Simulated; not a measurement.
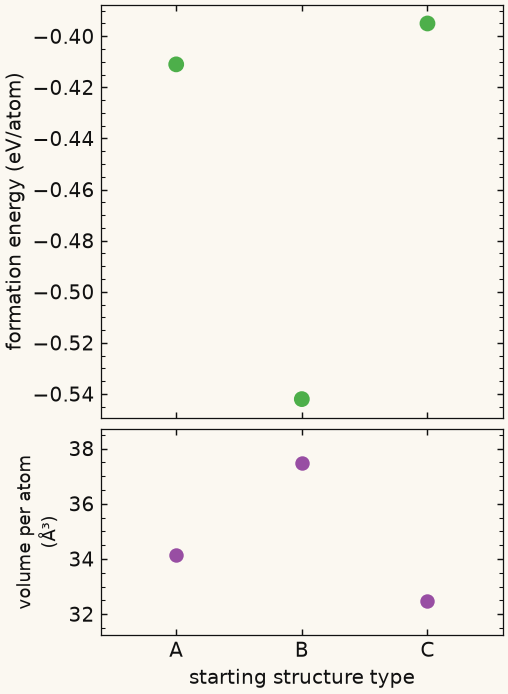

The picture above shows the formation energy of each starting structure type, with the volume per atom below, for TlBr₂. The labels are replaced by letters. In alphabetical order the cases are: CaCl2 type; MoSi2 (C11b); fluorite type.

Calculation: a formula put on the sites of a structure type, uncorrected energy per atom over the elements' standard states (H N O F Cl as gases), plane-wave PAW DFT, cell and atoms relaxed at 0 K and 0 GPa, spin start parallel or as listed, metals to 4 meV/atom. Level: PBE, no spin polarisation.

```json
{"setting": "wave cutoff", "value": "420 eV"}
```

The names give the starting types; a cell can relax into another structure.

Which letter stands for which starting structure type?

Answer. A: fluorite type (−0.411 eV/atom); B: CaCl2 type (−0.542 eV/atom); C: MoSi2 (C11b) (−0.395 eV/atom).

Keep in mind: no spin polarisation, a magnetic state may lie lower; weakly bound, no dispersion correction.

Time and hardware: 3 timed runs behind this (PBE cell relaxation; inputs of 3 to 6 atoms) needed 11 s to 1.7 min of wall time each, on one thread of Intel Xeon 6975P-C (Granite Rapids). The hosts were shared with other jobs. The program was a development build.
